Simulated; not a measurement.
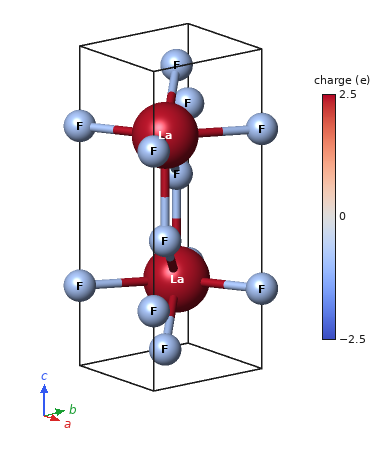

Ball-and-stick model, viewed slightly off an axis. Lines trace the edges of the simulation cell. The atoms of this LaF$_{3}$ cell are coloured by their Bader charge.

Method used: DFT r2SCAN, scalar-relativistic, plane waves, PAW. It ran with plane waves up to 500 eV, the zone sampled with 6×6×4 points, Gaussian smearing of 0.05 eV, no spin polarisation.

### Which atoms are positive and which negative?

Most positive: La; most negative: F. Charges: about La +2.4 e; F -0.8 e.

The structure was taken from a structure type known for this compound. Earlier steps of the study may have refined or changed the cell and positions. It was run through an electronic-structure code as a DFT input.

Run time: the r2SCAN single point behind this (8 atoms in its input) took 19 s of wall time on 4 threads of Intel Xeon 6975P-C (Granite Rapids), with a peak memory of 0.99 GiB. The host was shared, and the program was a development build.
